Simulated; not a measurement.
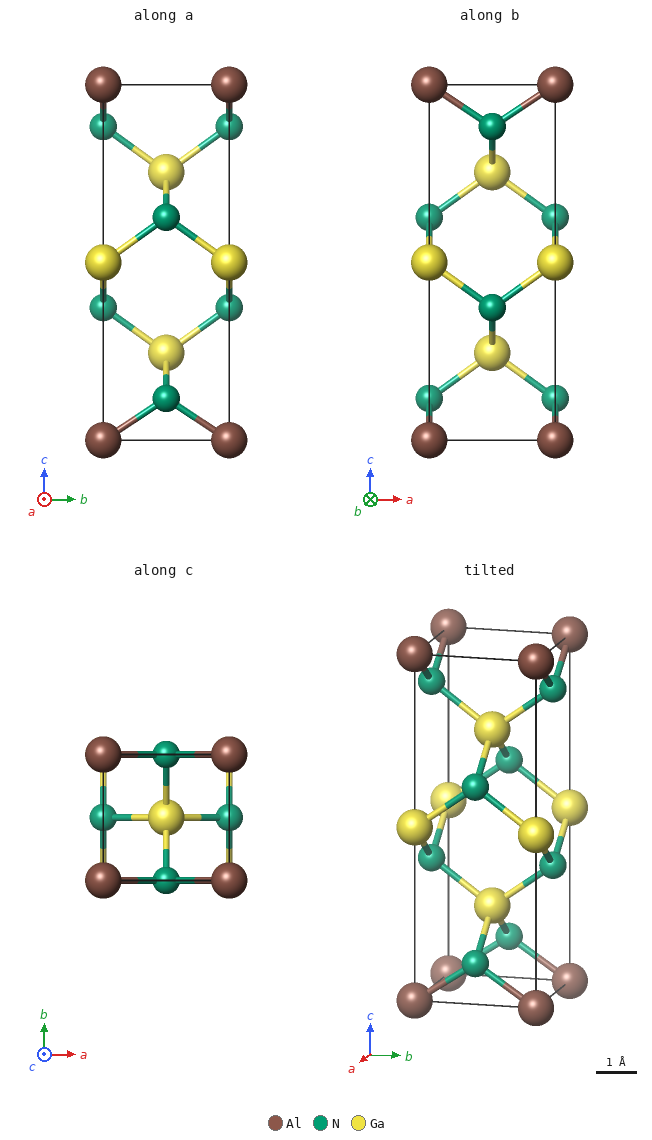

We look at a ball-and-stick model of the crystal along the a axis, along the b axis, along the c axis and slightly off an axis. The box is the conventional unit cell; atoms on or close to its faces, edges and corners are drawn wherever they repeat.

Lattice parameters: a = 3.160 Å, b = 3.160 Å, c = 8.919 Å, α = 90.00°, β = 90.00°, γ = 90.00°. Put a along x and b in the xy plane.

Set out the cell and atoms as a POSCAR file, with free fractional coordinates to two decimals.

```
Al N Ga
1.0
     3.160    0.000    0.000
     0.000    3.160    0.000
     0.000    0.000    8.919
Al N Ga
1 4 3
Direct
  0.00 0.00 0.00
  0.00 0.50 0.12
  0.50 0.00 0.37
  0.00 0.50 0.63
  0.50 0.00 0.88
  0.50 0.50 0.25
  0.00 0.00 0.50
  0.50 0.50 0.75
```

The initial geometry was a structure type filled with these elements by a generator (whether the compound takes this form wasn't checked). Earlier steps of the study, as a rule a relaxation of our own, may have changed the cell and positions, so they can lie some per cent off the listed ones. The program was used for an electronic-structure calculation on it.
